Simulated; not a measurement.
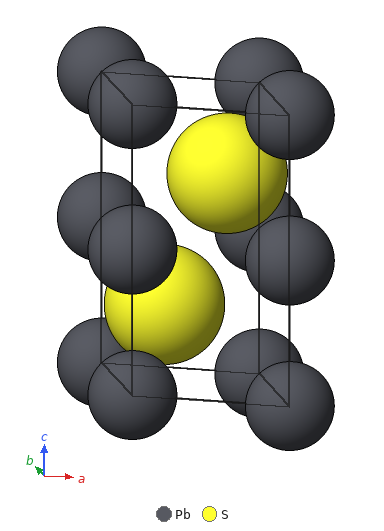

The image is a space-filling drawing of a crystal, viewed slightly off an axis. The conventional unit cell is outlined; an atom on or near a face, edge or corner is repeated at each equivalent position.

PbS, nickel arsenide (NiAs) type, space group P6_3/mmc (No. 194), a = 4.123 Å, b = 4.123 Å, c = 7.334 Å, α = 90.00°, β = 90.00°, γ = 120.00°. The cell started as a structure type filled with these elements by a generator (whether the compound takes this form wasn't checked). Earlier steps of the study, as a rule a relaxation of our own, may have changed the cell and positions, so they can lie some per cent off the listed ones. It was run through an electronic-structure code as a DFT input.

This one geometry was computed with an electronic-structure code (DFT, plane waves, PAW) at three levels of theory: PBE0, r2SCAN and HSE06. It was relaxed beforehand with r2SCAN.

Q: How does the band gap change with the level of theory?

A: r2SCAN: a gap of 0.24 eV, indirect, though the smallest direct gap is only 3 meV larger; HSE06: a gap of 0.33 eV, direct; PBE0: a gap of 0.90 eV, direct.

Q: Collect the results in a table.

A:
| level | cutoff (eV) | k-mesh of the run's cell | gap (eV) | pressure (GPa) |
| --- | --- | --- | --- | --- |
| PBE0 | 420 | 6×6×2 | 0.90 | -0.1 |
| r2SCAN | 500 | 12×12×4 | 0.24 | 0.0 |
| HSE06 | 420 | 6×6×2 | 0.33 | -0.1 |

Gaps are taken on the k-mesh, the band path or extra points of each run.

Wall-clock times with 4 atoms in the input: r2SCAN single point, 13 s; PBE0 single point, 82 s; HSE06 single point, 82 s. They ran on 2 threads of Arm Neoverse V1. Launch command: `dft run input.yaml --threads 2 --pin off --max-ram 2211MiB --backend cpu --events-out ev --progress --plain --runs-dir out`. The times give a sense of scale, and aren't a controlled comparison. The hosts were shared, and the program was a development build.
